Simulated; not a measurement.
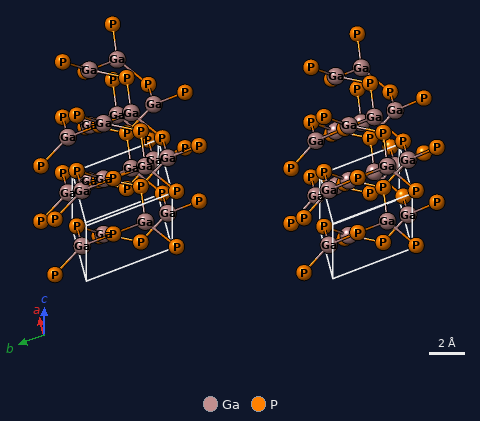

Two geometries of crystalline GaP (a generated structure, set up in P3_121) (coarse preliminary run), drawn at one scale. One is the start of a relaxation, the other its converged end. The picture is a ball-and-stick view of the cell of the calculation, repeated 2 × 1 × 2 with one cell outlined, seen from a free direction.

Level of theory: DFT PBE, scalar-relativistic, plane waves, PAW. Settings: plane-wave cutoff 420 eV; k-point mesh 3 × 3 × 6; occupations gaussian; smearing width 0.1 eV; no spin polarisation; cell and atoms relaxed; force threshold 0.04 eV/Å; at most 70 steps.

Question: Which geometry has the lower energy?

Answer: The left one is the relaxed one. The largest moves relative to the cell, 0.011 Å, are those of P atoms. Largest moves by element: P 0.011 Å, Ga 0.002 Å. The volume changes by +18.4 %, with a = b 5.771 → 6.250 Å (+8.3 %), c 3.662 → 3.696 Å (+0.9 %). Near-neighbour distances that change, for instance: Ga–P 2.161 → 2.331 Å, Ga–P 2.179 → 2.314 Å. The space group stays P3_121 (No. 152). The energy falls by 219 meV per atom in 4 accepted moves (5 points after the start). The largest force component goes from 0.47 to 0.0053 eV/Å. Pressure: 20.52 GPa at the start and 0.15 GPa at the end. At 1 point the geometry stayed and the basis and grid were re-selected for the new cell (energy shift of 2.4 meV per atom at most each time). Cost: 35 s on 1 thread of Arm Neoverse V2, on a shared host, peak memory 0.34 GiB.
